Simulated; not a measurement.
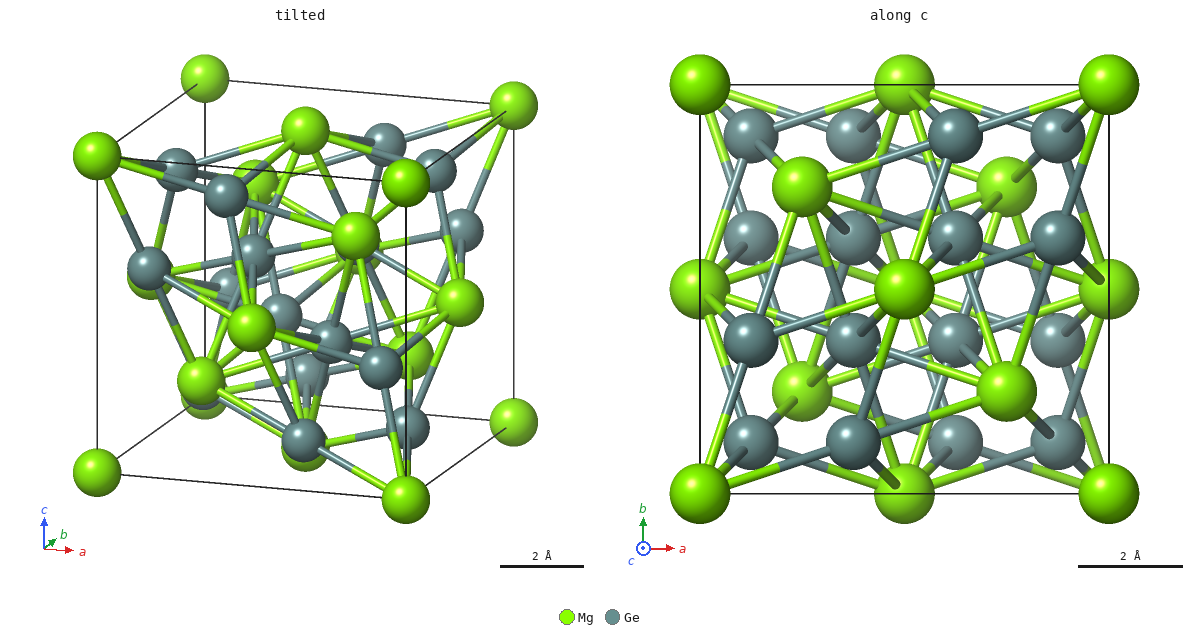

Drawn in the ball-and-stick manner and seen slightly off an axis and along the c axis. The lines enclose the conventional unit cell; boundary atoms appear with their images. Cell: a = 7.90 Å, b = 7.90 Å, c = 7.90 Å, α = 90.00°, β = 90.00°, γ = 90.00°.

Origin of the cell: a structure type filled with these elements by a generator (whether the compound takes this form wasn't checked). Earlier steps of the study may have refined or changed the cell and positions. It went into a calculation with the program.

**Give a description of the structure.**

It has the composition MgGe2. The structure has Fd-3m (No. 227) symmetry and a face-centred cubic lattice. Prototype: cubic Laves phase (C15, MgCu₂ type). Content of the cell: 8 Mg, 16 Ge (Z = 8). The neighbours of Mg are twelve Ge at about 3.3 Å. The bonds build a three-dimensional framework.

Run with DFT PBE, scalar-relativistic, plane waves, PAW and these settings: wavefunction cutoff 420 eV, k-points about 0.17 Å⁻¹ apart, Gaussian smearing of 0.1 eV, no spin polarisation.

**Predict the gap.**

No gap: in this calculation bands cross the Fermi level.

**State the Bader charges by element.**

Mg +1.25 e; Ge -0.63 e.

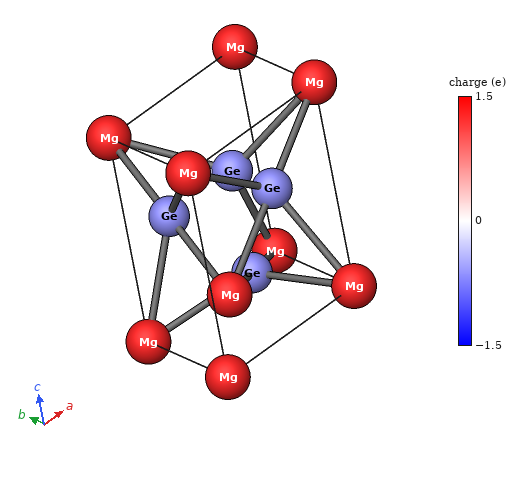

The atoms coloured by those charges. The run's cell of 6 atoms is drawn, so axes and origin can differ from the first picture.

**Is the structure in equilibrium?**

Yes. All forces vanish to within 0.01 eV/Å. The pressure is 0.0 GPa, close to zero.

Time and hardware: the PBE single point behind this (6 atoms in its input) took 51 s on one thread of Intel Xeon Platinum 8488C (Sapphire Rapids), with a peak memory of 0.63 GiB. The command was `dft run input.yaml --threads 1 --pin off --max-ram 2048MiB --backend cpu --events-out ev --progress --plain --runs-dir out`. The host was shared, and the program was a development build.
